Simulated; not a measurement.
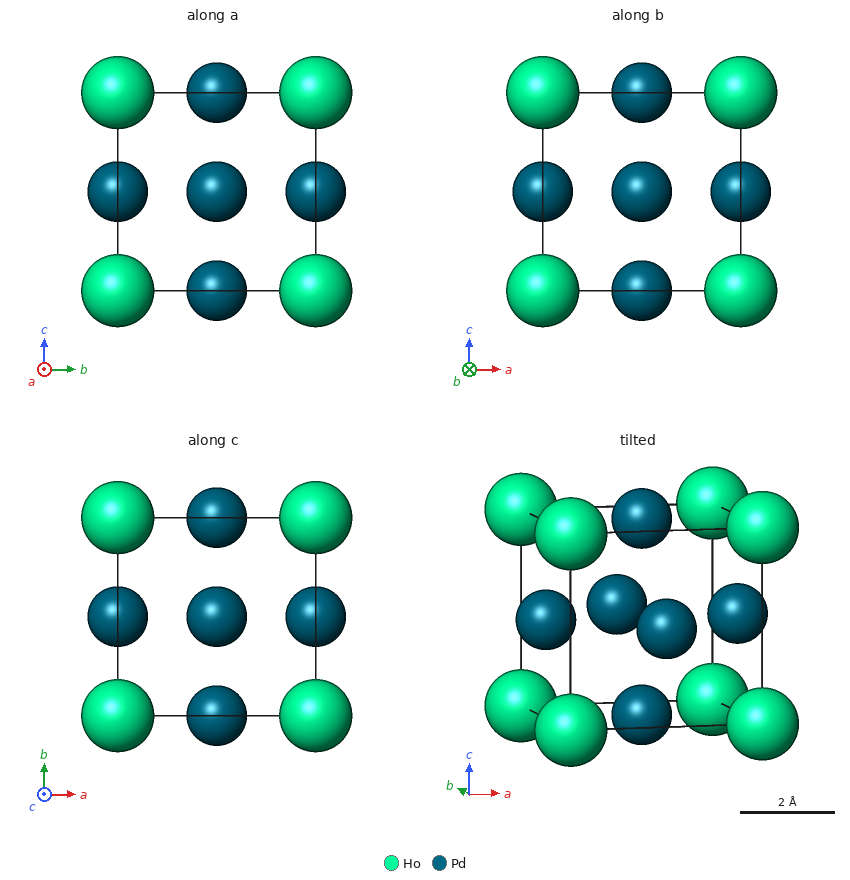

Spheres-only representation of a periodic structure, projected along the a axis, along the b axis, along the c axis and slightly off an axis. The outline marks the conventional unit cell.

Lattice parameters: a = 4.253 Å, b = 4.253 Å, c = 4.253 Å, α = 90.00°, β = 90.00°, γ = 90.00°.

> Reconstruct the structure as a table of Wyckoff sites.

Space group Pm-3m (No. 221).
```tsv
atom	site	x	y	z
Ho	1a	0.0000	0.0000	0.0000
Pd	3c	0.0000	0.5000	0.5000
```

Starting structure: a structure type known for this compound. The cell was then strained or its atoms displaced on purpose. It was run through an electronic-structure code as a DFT input.

At this level of theory the cell isn't at rest (stretched, at -10 GPa), so its distances can differ from those at equilibrium, the more so the softer the solid.

Cost: the PBE+U single point behind this (4 atoms in its input) needed 99 s (wall time) on 2 threads of Arm Neoverse V2, with a peak memory of 1.8 GiB. The host was shared with other jobs. The program was a development build.
